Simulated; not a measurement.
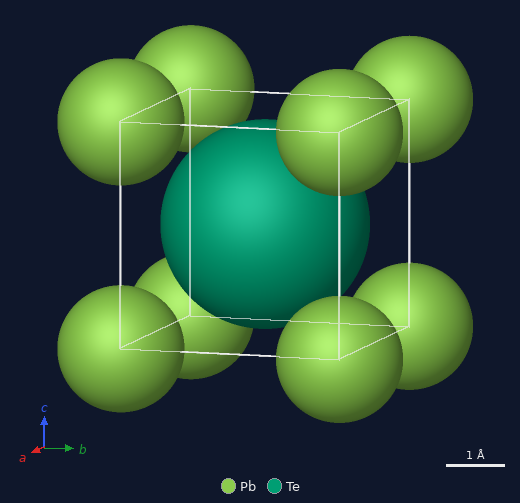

Shown here is a space-filling view of the crystal, taken slightly off an axis. One conventional unit cell is outlined, and atoms on its boundary appear in each equivalent place.

TePb, caesium chloride (CsCl, B2) type, space group Pm-3m (No. 221), a = 4.005 Å, b = 4.005 Å, c = 4.005 Å, α = 90.00°, β = 90.00°, γ = 90.00°. It derives from a structure type filled with these elements by a generator (whether the compound takes this form wasn't checked). Earlier steps of the study may have refined or changed the cell and positions. The program was used for an electronic-structure calculation on it.

This one geometry was computed with an electronic-structure code (DFT, plane waves, PAW) at five levels of theory: PBE, PBE with spin-orbit coupling, PBEsol, r2SCAN and LDA.

Which level gives the highest pressure at this volume, and what does that say about its equilibrium volume?

Answer. Highest: PBE (0.0 GPa), PBE with spin-orbit coupling (0.1 GPa) and r2SCAN (-0.4 GPa), which points to the largest equilibrium volume. Lowest, with the smallest volume: LDA (-3.9 GPa). Levels within 0.5 GPa of each other can't be told apart.

How does the band gap change with the level of theory?

Answer. All levels give a metal.

Collect the results in a table.

Answer.
| level | cutoff (eV) | k-mesh of the run's cell | gap (eV) | pressure (GPa) |
| --- | --- | --- | --- | --- |
| PBE | 420 | 8×8×8 | metal | 0.0 |
| PBE with spin-orbit coupling | 420 | 8×8×8 | metal | 0.1 |
| PBEsol | 420 | 8×8×8 | metal | -2.7 |
| r2SCAN | 500 | 8×8×8 | metal | -0.4 |
| LDA | 420 | 8×8×8 | metal | -3.9 |

Gaps are taken on the k-mesh, the band path or extra points of each run.

Wall-clock times with 2 atoms in the input: LDA single point, 1.5 s; PBEsol single point, 1.5 s; r2SCAN single point, 3.6 s; PBE single point, 8.1 s; PBE single point with spin-orbit coupling, 11 s. They ran on 2 threads of Arm Neoverse V2. Launch command: `dft run input.yaml --threads 2 --pin off --max-ram 2662MiB --backend cpu --events-out ev --progress --plain --runs-dir out`. The times give a sense of scale, and aren't a controlled comparison. The hosts were shared with other jobs. The program was a development build.
